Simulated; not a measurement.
System: zincblende ZnS, space group F-43m (No. 216), 2 atoms in the primitive cell, relaxed with r2SCAN; unstrained, cubic a = 5.388 Å. The cell is strained along x with the other two lengths held; symmetry fixes the atoms. Points keep the names of the unstrained cell; those that the strain makes unlike carry their directions on the cubic axes x, y, z. Computed with an electronic-structure code: PBE, built-in PAW set, no spin polarisation, no spin-orbit coupling, 8×8×8 k mesh, 420 eV cutoff, Fermi-Dirac smearing of 0.02 eV.

At 0 % the lowest conduction levels at the points plotted lie 2.15 eV (Γ), 3.38 eV (X [100]), 3.32 eV (L) and 3.38 eV (X [010]/[001]) above the valence top at Γ.

> How does each level move from −5 % to +2.06 %?

Γ falls by 0.22 eV, X [100] rises by 0.50 eV, L goes from 3.27 through a maximum of 3.32 eV near 0 % to 3.25 eV and X [010]/[001] rises by 0.12 eV. Unstrained, the X points are equivalent. At −5 % the lowest conduction level is 2.97 eV at X [100] and 3.25 eV at X [010]/[001] above the valence top, a splitting of 0.28 eV, or 56 meV for each 1 % of strain on average. The lowest is the one at Γ, over the whole range, so among these points the gap stays direct.

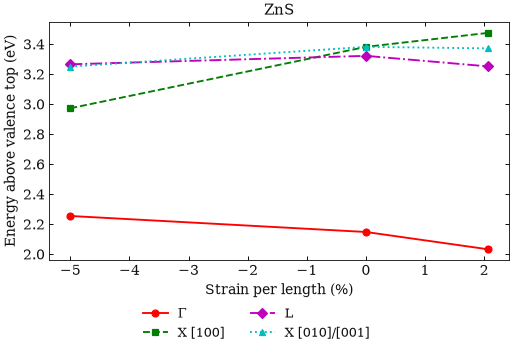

Lowest conduction level at each named k point, counted from the valence-band top at Γ.

```
 strain  Γ (eV)  X [100] (eV)  L (eV)  X [010]/[001] (eV)
   −5 %    2.25          2.97    3.27                3.25
    0 %    2.15          3.38    3.32                3.38
+2.06 %    2.03          3.47    3.25                3.37
```

The strain splits the threefold valence top at Γ, and levels count from its highest part. LDA, GGA and most meta-GGA functionals understate gaps.

Timing: 3 timed runs behind this (PBE single point; inputs of 2 atoms) took 0.29 to 5.2 s of wall time each, on 2 to 4 threads of AMD EPYC 9R45 (Zen 5), where recorded. Some hosts were shared, so the times are rough. The program was a development build.
